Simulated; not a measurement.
# 192-atom supercell of fluorite CaF2, part 3 of 3

PAW. The steps go on from the part before.

### 4 Single point with r²SCAN

The input, in.yaml:

```yaml
crystal:
  lattice:
    - [0.000000, 10.842676, 10.842676]
    - [10.842676, 0.000000, 10.842676]
    - [10.842676, 10.842676, 0.000000]
  atoms:
    - { symbol: F, position: [0.437500, 0.187500, 0.187500] }
    - { symbol: F, position: [0.937500, 0.187500, 0.187500] }
    - { symbol: F, position: [0.187500, 0.437500, 0.437500] }
    - { symbol: F, position: [0.437500, 0.687500, 0.187500] }
    - { symbol: F, position: [0.437500, 0.187500, 0.687500] }
    - { symbol: F, position: [0.687500, 0.437500, 0.437500] }
    - { symbol: F, position: [0.937500, 0.687500, 0.187500] }
    - { symbol: F, position: [0.937500, 0.187500, 0.687500] }
    - { symbol: F, position: [0.187500, 0.937500, 0.437500] }
    - { symbol: F, position: [0.187500, 0.437500, 0.937500] }
    - { symbol: F, position: [0.437500, 0.687500, 0.687500] }
    - { symbol: F, position: [0.687500, 0.937500, 0.437500] }
    - { symbol: F, position: [0.687500, 0.437500, 0.937500] }
    - { symbol: F, position: [0.937500, 0.687500, 0.687500] }
    - { symbol: F, position: [0.187500, 0.937500, 0.937500] }
    - { symbol: F, position: [0.687500, 0.937500, 0.937500] }
    - { symbol: F, position: [0.187500, 0.437500, 0.187500] }
    - { symbol: F, position: [0.437500, 0.187500, 0.437500] }
    - { symbol: F, position: [0.687500, 0.437500, 0.187500] }
    - { symbol: F, position: [0.937500, 0.187500, 0.437500] }
    - { symbol: F, position: [0.187500, 0.937500, 0.187500] }
    - { symbol: F, position: [0.187500, 0.437500, 0.687500] }
    - { symbol: F, position: [0.437500, 0.687500, 0.437500] }
    - { symbol: F, position: [0.687500, 0.937500, 0.187500] }
    - { symbol: F, position: [0.437500, 0.187500, 0.937500] }
    - { symbol: F, position: [0.687500, 0.437500, 0.687500] }
    - { symbol: F, position: [0.937500, 0.687500, 0.437500] }
    - { symbol: F, position: [0.937500, 0.187500, 0.937500] }
    - { symbol: F, position: [0.187500, 0.937500, 0.687500] }
    - { symbol: F, position: [0.437500, 0.687500, 0.937500] }
    - { symbol: F, position: [0.687500, 0.937500, 0.687500] }
    - { symbol: F, position: [0.937500, 0.687500, 0.937500] }
    - { symbol: F, position: [0.187500, 0.187500, 0.437500] }
    - { symbol: F, position: [0.437500, 0.437500, 0.187500] }
    - { symbol: F, position: [0.687500, 0.187500, 0.437500] }
    - { symbol: F, position: [0.937500, 0.437500, 0.187500] }
    - { symbol: F, position: [0.187500, 0.687500, 0.437500] }
    - { symbol: F, position: [0.437500, 0.937500, 0.187500] }
    - { symbol: F, position: [0.187500, 0.187500, 0.937500] }
    - { symbol: F, position: [0.437500, 0.437500, 0.687500] }
    - { symbol: F, position: [0.687500, 0.687500, 0.437500] }
    - { symbol: F, position: [0.937500, 0.937500, 0.187500] }
    - { symbol: F, position: [0.687500, 0.187500, 0.937500] }
    - { symbol: F, position: [0.937500, 0.437500, 0.687500] }
    - { symbol: F, position: [0.187500, 0.687500, 0.937500] }
    - { symbol: F, position: [0.437500, 0.937500, 0.687500] }
    - { symbol: F, position: [0.687500, 0.687500, 0.937500] }
    - { symbol: F, position: [0.937500, 0.937500, 0.687500] }
    - { symbol: F, position: [0.062500, 0.062500, 0.062500] }
    - { symbol: F, position: [0.562500, 0.062500, 0.062500] }
    - { symbol: F, position: [0.062500, 0.562500, 0.062500] }
    - { symbol: F, position: [0.062500, 0.062500, 0.562500] }
    - { symbol: F, position: [0.312500, 0.312500, 0.312500] }
    - { symbol: F, position: [0.562500, 0.562500, 0.062500] }
    - { symbol: F, position: [0.562500, 0.062500, 0.562500] }
    - { symbol: F, position: [0.812500, 0.312500, 0.312500] }
    - { symbol: F, position: [0.062500, 0.562500, 0.562500] }
    - { symbol: F, position: [0.312500, 0.812500, 0.312500] }
    - { symbol: F, position: [0.312500, 0.312500, 0.812500] }
    - { symbol: F, position: [0.562500, 0.562500, 0.562500] }
    - { symbol: F, position: [0.812500, 0.812500, 0.312500] }
    - { symbol: F, position: [0.812500, 0.312500, 0.812500] }
    - { symbol: F, position: [0.312500, 0.812500, 0.812500] }
    - { symbol: F, position: [0.812500, 0.812500, 0.812500] }
    - { symbol: F, position: [0.187500, 0.187500, 0.187500] }
    - { symbol: F, position: [0.687500, 0.187500, 0.187500] }
    - { symbol: F, position: [0.187500, 0.687500, 0.187500] }
    - { symbol: F, position: [0.187500, 0.187500, 0.687500] }
    - { symbol: F, position: [0.437500, 0.437500, 0.437500] }
    - { symbol: F, position: [0.687500, 0.687500, 0.187500] }
    - { symbol: F, position: [0.687500, 0.187500, 0.687500] }
    - { symbol: F, position: [0.937500, 0.437500, 0.437500] }
    - { symbol: F, position: [0.187500, 0.687500, 0.687500] }
    - { symbol: F, position: [0.437500, 0.937500, 0.437500] }
    - { symbol: F, position: [0.437500, 0.437500, 0.937500] }
    - { symbol: F, position: [0.687500, 0.687500, 0.687500] }
    - { symbol: F, position: [0.937500, 0.937500, 0.437500] }
    - { symbol: F, position: [0.937500, 0.437500, 0.937500] }
    - { symbol: F, position: [0.437500, 0.937500, 0.937500] }
    - { symbol: F, position: [0.937500, 0.937500, 0.937500] }
    - { symbol: F, position: [0.062500, 0.062500, 0.312500] }
    - { symbol: F, position: [0.312500, 0.312500, 0.062500] }
    - { symbol: F, position: [0.562500, 0.062500, 0.312500] }
    - { symbol: F, position: [0.812500, 0.312500, 0.062500] }
    - { symbol: F, position: [0.062500, 0.562500, 0.312500] }
    - { symbol: F, position: [0.312500, 0.812500, 0.062500] }
    - { symbol: F, position: [0.062500, 0.062500, 0.812500] }
    - { symbol: F, position: [0.312500, 0.312500, 0.562500] }
    - { symbol: F, position: [0.562500, 0.562500, 0.312500] }
    - { symbol: F, position: [0.812500, 0.812500, 0.062500] }
    - { symbol: F, position: [0.562500, 0.062500, 0.812500] }
    - { symbol: F, position: [0.812500, 0.312500, 0.562500] }
    - { symbol: F, position: [0.062500, 0.562500, 0.812500] }
    - { symbol: F, position: [0.312500, 0.812500, 0.562500] }
    - { symbol: F, position: [0.562500, 0.562500, 0.812500] }
    - { symbol: F, position: [0.812500, 0.812500, 0.562500] }
    - { symbol: F, position: [0.062500, 0.312500, 0.062500] }
    - { symbol: F, position: [0.312500, 0.062500, 0.312500] }
    - { symbol: F, position: [0.562500, 0.312500, 0.062500] }
    - { symbol: F, position: [0.812500, 0.062500, 0.312500] }
    - { symbol: F, position: [0.062500, 0.812500, 0.062500] }
    - { symbol: F, position: [0.062500, 0.312500, 0.562500] }
    - { symbol: F, position: [0.312500, 0.562500, 0.312500] }
    - { symbol: F, position: [0.562500, 0.812500, 0.062500] }
    - { symbol: F, position: [0.312500, 0.062500, 0.812500] }
    - { symbol: F, position: [0.562500, 0.312500, 0.562500] }
    - { symbol: F, position: [0.812500, 0.562500, 0.312500] }
    - { symbol: F, position: [0.812500, 0.062500, 0.812500] }
    - { symbol: F, position: [0.062500, 0.812500, 0.562500] }
    - { symbol: F, position: [0.312500, 0.562500, 0.812500] }
    - { symbol: F, position: [0.562500, 0.812500, 0.562500] }
    - { symbol: F, position: [0.812500, 0.562500, 0.812500] }
    - { symbol: F, position: [0.312500, 0.062500, 0.062500] }
    - { symbol: F, position: [0.812500, 0.062500, 0.062500] }
    - { symbol: F, position: [0.062500, 0.312500, 0.312500] }
    - { symbol: F, position: [0.312500, 0.562500, 0.062500] }
    - { symbol: F, position: [0.312500, 0.062500, 0.562500] }
    - { symbol: F, position: [0.562500, 0.312500, 0.312500] }
    - { symbol: F, position: [0.812500, 0.562500, 0.062500] }
    - { symbol: F, position: [0.812500, 0.062500, 0.562500] }
    - { symbol: F, position: [0.062500, 0.812500, 0.312500] }
    - { symbol: F, position: [0.062500, 0.312500, 0.812500] }
    - { symbol: F, position: [0.312500, 0.562500, 0.562500] }
    - { symbol: F, position: [0.562500, 0.812500, 0.312500] }
    - { symbol: F, position: [0.562500, 0.312500, 0.812500] }
    - { symbol: F, position: [0.812500, 0.562500, 0.562500] }
    - { symbol: F, position: [0.062500, 0.812500, 0.812500] }
    - { symbol: F, position: [0.562500, 0.812500, 0.812500] }
    - { symbol: Ca, position: [0.000000, 0.000000, 0.000000] }
    - { symbol: Ca, position: [0.500000, 0.000000, 0.000000] }
    - { symbol: Ca, position: [0.000000, 0.500000, 0.000000] }
    - { symbol: Ca, position: [0.000000, 0.000000, 0.500000] }
    - { symbol: Ca, position: [0.250000, 0.250000, 0.250000] }
    - { symbol: Ca, position: [0.500000, 0.500000, 0.000000] }
    - { symbol: Ca, position: [0.500000, 0.000000, 0.500000] }
    - { symbol: Ca, position: [0.750000, 0.250000, 0.250000] }
    - { symbol: Ca, position: [0.000000, 0.500000, 0.500000] }
    - { symbol: Ca, position: [0.250000, 0.750000, 0.250000] }
    - { symbol: Ca, position: [0.250000, 0.250000, 0.750000] }
    - { symbol: Ca, position: [0.500000, 0.500000, 0.500000] }
    - { symbol: Ca, position: [0.750000, 0.750000, 0.250000] }
    - { symbol: Ca, position: [0.750000, 0.250000, 0.750000] }
    - { symbol: Ca, position: [0.250000, 0.750000, 0.750000] }
    - { symbol: Ca, position: [0.750000, 0.750000, 0.750000] }
    - { symbol: Ca, position: [0.000000, 0.000000, 0.250000] }
    - { symbol: Ca, position: [0.250000, 0.250000, 0.000000] }
    - { symbol: Ca, position: [0.500000, 0.000000, 0.250000] }
    - { symbol: Ca, position: [0.750000, 0.250000, 0.000000] }
    - { symbol: Ca, position: [0.000000, 0.500000, 0.250000] }
    - { symbol: Ca, position: [0.250000, 0.750000, 0.000000] }
    - { symbol: Ca, position: [0.000000, 0.000000, 0.750000] }
    - { symbol: Ca, position: [0.250000, 0.250000, 0.500000] }
    - { symbol: Ca, position: [0.500000, 0.500000, 0.250000] }
    - { symbol: Ca, position: [0.750000, 0.750000, 0.000000] }
    - { symbol: Ca, position: [0.500000, 0.000000, 0.750000] }
    - { symbol: Ca, position: [0.750000, 0.250000, 0.500000] }
    - { symbol: Ca, position: [0.000000, 0.500000, 0.750000] }
    - { symbol: Ca, position: [0.250000, 0.750000, 0.500000] }
    - { symbol: Ca, position: [0.500000, 0.500000, 0.750000] }
    - { symbol: Ca, position: [0.750000, 0.750000, 0.500000] }
    - { symbol: Ca, position: [0.000000, 0.250000, 0.000000] }
    - { symbol: Ca, position: [0.250000, 0.000000, 0.250000] }
    - { symbol: Ca, position: [0.500000, 0.250000, 0.000000] }
    - { symbol: Ca, position: [0.750000, 0.000000, 0.250000] }
    - { symbol: Ca, position: [0.000000, 0.750000, 0.000000] }
    - { symbol: Ca, position: [0.000000, 0.250000, 0.500000] }
    - { symbol: Ca, position: [0.250000, 0.500000, 0.250000] }
    - { symbol: Ca, position: [0.500000, 0.750000, 0.000000] }
    - { symbol: Ca, position: [0.250000, 0.000000, 0.750000] }
    - { symbol: Ca, position: [0.500000, 0.250000, 0.500000] }
    - { symbol: Ca, position: [0.750000, 0.500000, 0.250000] }
    - { symbol: Ca, position: [0.750000, 0.000000, 0.750000] }
    - { symbol: Ca, position: [0.000000, 0.750000, 0.500000] }
    - { symbol: Ca, position: [0.250000, 0.500000, 0.750000] }
    - { symbol: Ca, position: [0.500000, 0.750000, 0.500000] }
    - { symbol: Ca, position: [0.750000, 0.500000, 0.750000] }
    - { symbol: Ca, position: [0.250000, 0.000000, 0.000000] }
    - { symbol: Ca, position: [0.750000, 0.000000, 0.000000] }
    - { symbol: Ca, position: [0.000000, 0.250000, 0.250000] }
    - { symbol: Ca, position: [0.250000, 0.500000, 0.000000] }
    - { symbol: Ca, position: [0.250000, 0.000000, 0.500000] }
    - { symbol: Ca, position: [0.500000, 0.250000, 0.250000] }
    - { symbol: Ca, position: [0.750000, 0.500000, 0.000000] }
    - { symbol: Ca, position: [0.750000, 0.000000, 0.500000] }
    - { symbol: Ca, position: [0.000000, 0.750000, 0.250000] }
    - { symbol: Ca, position: [0.000000, 0.250000, 0.750000] }
    - { symbol: Ca, position: [0.250000, 0.500000, 0.500000] }
    - { symbol: Ca, position: [0.500000, 0.750000, 0.250000] }
    - { symbol: Ca, position: [0.500000, 0.250000, 0.750000] }
    - { symbol: Ca, position: [0.750000, 0.500000, 0.500000] }
    - { symbol: Ca, position: [0.000000, 0.750000, 0.750000] }
    - { symbol: Ca, position: [0.500000, 0.750000, 0.750000] }
kpoints:
  mp_grid: { grid: [1, 1, 1] }
hamiltonian:
  xc: r2scan
scf:
  occupations: { method: fermi_dirac, width: 0.01 }
output:
  forces: true
  eigenvalues: true
  populations: true
  eigenstates: { kpoints: [[0, 0, 0]], e_range: [-6.0, 6.0], localisation: true }
```

Only the run's report was kept, not its log:

| item | value |
| --- | --- |
| plane waves | 64767 |
| k points | 1 |
| bands | 960 |
| electrons | 1536 |
| SCF iterations | 7 |
| free energy (eV) | -220679.5863 |
| E at zero smearing (eV) | -220679.5863 |
| Fermi energy (eV) | 7.014 |
| largest force (eV/Å) | 0.000 on atom 1 |

It took 16 s on 1 × data-centre GPU with 8 threads, shared host; peak host memory 7.9 GiB.

At the Γ point alone the filled levels end at 2.963 eV and the empty ones begin at 11.054 eV, a spacing of 8.09 eV.

The states next to the gap (eigenstates.tsv), from the top filled level:

```
level (eV)  spin  filling  atoms sharing it  main element  its share  largest atom
     -0.10  both     2.00             101.0             F       0.99             –
     -0.10  both     2.00             103.6             F       0.99             –
     -0.10  both     2.00             104.0             F       0.99             –
     -0.10  both     2.00             110.2             F       0.99             –
      0.00  both     2.00             130.5             F       0.99             –
      0.00  both     2.00             130.5             F       0.99             –
      0.00  both     2.00             130.5             F       0.99             –
      8.09  both     0.00             181.9             F       0.78             –
```

### 5 Summary of results

What follows sums up all 3 parts.

```
 level           time  top filled to lowest empty (eV)  energy (eV/atom)  pressure (GPa)
PBEsol     10 s (GPU)                             7.24        -1133.6291           -0.04
 HSE06  4.4 min (GPU)                             9.51        -1146.7877               -
r²SCAN     16 s (GPU)                             8.09        -1149.3728               -
```

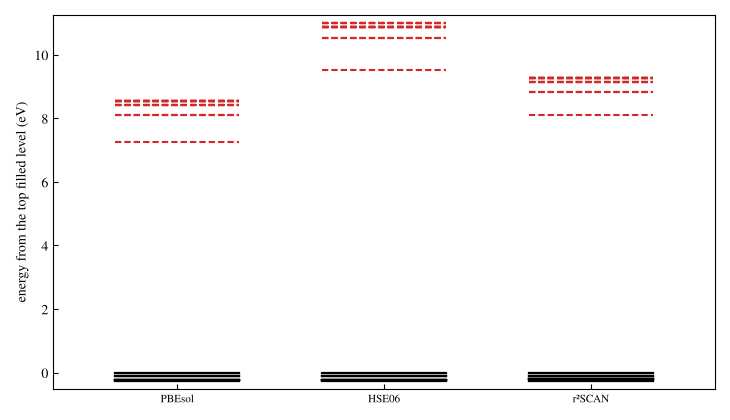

Levels near the gap by PBEsol, HSE06, r²SCAN: filled black, empty red and dashed.

At the same k points, PBEsol gives a spacing 2.27 eV smaller and r²SCAN gives a spacing 1.42 eV smaller than the 9.51 eV of HSE06. The price of HSE06 is about 25 times the time of PBEsol here. With one k point the spacing samples only the states that fold onto it, so it can exceed the gap over the zone.
